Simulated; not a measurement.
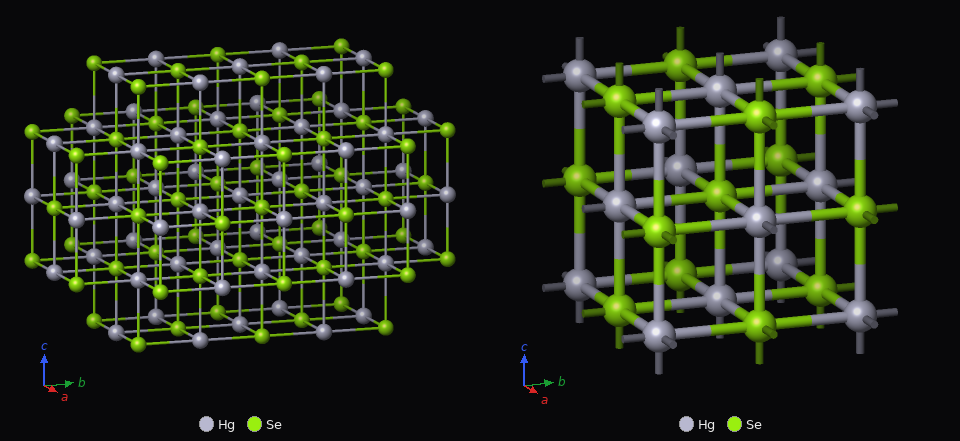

Left: the structure. Right: its underlying net. Nodes are coloured by element. Short stubs are edges that leave the cut-out.

System HgSe (space group Fm-3m, No. 225); source of the atomic positions: the end point of a relaxation with DFT, PBE, plane waves, PAW; the starting structure was generated, so it need not be a known form of this composition.

Bonds are taken as Hg–Se below 3.3 Å; no other contact counts. Simplification: prune 0- and 1-connected atoms, fold 2-connected ones into links.

The result is a uninodal 6-connected, three-periodic net: Hg and Se are 6-connected nodes. It is the pcu net, known from NaCl, ReO3 and the B-X framework of perovskite. It is a single net, without interpenetration.

| node | links | point symbol | coordination sequence |
| --- | --- | --- | --- |
| Hg and Se | 6 | 4¹²·6³ | 6 18 38 66 102 146 |

The PBE relaxation behind this (2 atoms in its input) took 11 s of wall time on 2 threads of Arm Neoverse N1. The command was `dft run input.yaml --threads 2 --pin off --max-ram 2211MiB --backend cpu --events-out ev --progress --plain --runs-dir out`. The host was shared, and the program was a development build.
